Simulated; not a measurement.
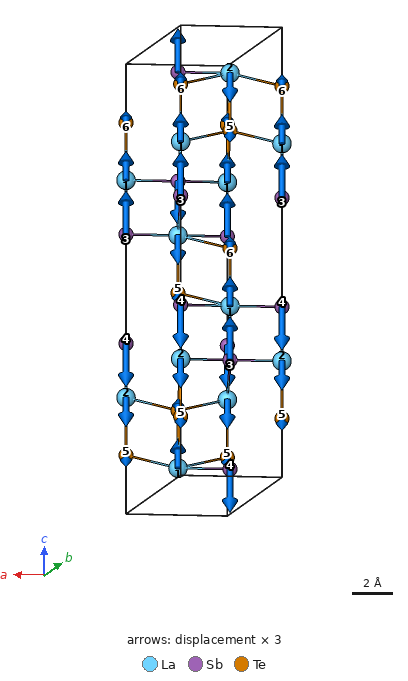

This is a relaxation of solid LaSbTe (built on the YOF-166 type type). The starting structure is drawn; blue arrows show the displacements (the part carried along by the change of the cell is left out), magnified 3 times.

Style: ball-and-stick. Shown: the conventional cell (3 times the calculation's cell), from a free direction. Lengths and directions refer to the drawn axes.

The calculation used an electronic-structure code, DFT, PBEsol, plane waves, PAW.

The input:
```yaml
crystal:
  lattice:
    - [2.55279686, 1.47385795, 8.46958294]
    - [-2.55279686, 1.47385795, 8.46958294]
    - [0.0, -2.9477159, 8.46958294]
  atoms:
    - { symbol: La, position: [0.74157135, 0.74157135, 0.74157135] }
    - { symbol: La, position: [0.25842865, 0.25842865, 0.25842865] }
    - { symbol: Sb, position: [0.62116735, 0.62116735, 0.62116735] }
    - { symbol: Sb, position: [0.37883265, 0.37883265, 0.37883265] }
    - { symbol: Te, position: [0.13052214, 0.13052214, 0.13052214] }
    - { symbol: Te, position: [0.86947786, 0.86947786, 0.86947786] }
kpoints:
  mp_grid: { grid: [6, 6, 6] }
hamiltonian:
  xc: pbesol
scf:
  occupations: { method: fermi_dirac, width: 0.03 }
relax:
  f_tol: 0.01
  cell: {}
  max_steps: 120
output:
  write_density: true
  write_potential: true
  elf: true
  volumetric_format: npy
```

Launched with:
```bash
dft run input.yaml --threads 2 --pin off --max-ram 2211MiB --backend cpu --events-out ev --progress --plain --runs-dir out
```

Atoms of which element are displaced furthest, and by how much?

Answer. Antimony: up to 0.83 Å, against 0.56 Å for lanthanum.

What did the optimiser do to the structure, and how much energy did it gain?

Answer. The energy falls by 375 meV per atom in 11 accepted moves (14 points after the start). The largest force component goes from 0.83 to 0.0048 eV/Å. The pressure goes from 5.15 to 0.02 GPa. The line search rejected the trial step at point 7 of the run, counted from 0. At 2 points the geometry stayed and the basis and grid were re-selected for the new cell (energy shift of 1.4 meV per atom at most each time). The largest moves relative to the cell, 0.83 Å, are those of Sb3 and Sb4. Sb3 goes along +c. Largest moves by element: Sb 0.83 Å, La 0.56 Å, Te 0.23 Å. The volume changes by +15.2 %, with a = b 5.106 → 5.158 Å (+1.0 %), c 25.409 → 28.667 Å (+12.8 %). Near-neighbour distances that change, for instance: La1–Sb4 3.041 → 3.722 Å, Sb3–Sb4 3.746 → 3.126 Å, Te5–Te6 3.473 → 3.908 Å, La1–Te5 3.269 → 3.085 Å. Bond angles that change, for instance: La2–Sb3–La2 114.2° → 87.7°, La1–Sb3–La2 104.2° → 126.9°, La1–Te5–La1 102.7° → 113.4°. The space group stays R-3m (No. 166). Cost: 3.6 min on 2 threads of Arm Neoverse V1 (shared host), peak memory 0.72 GiB.
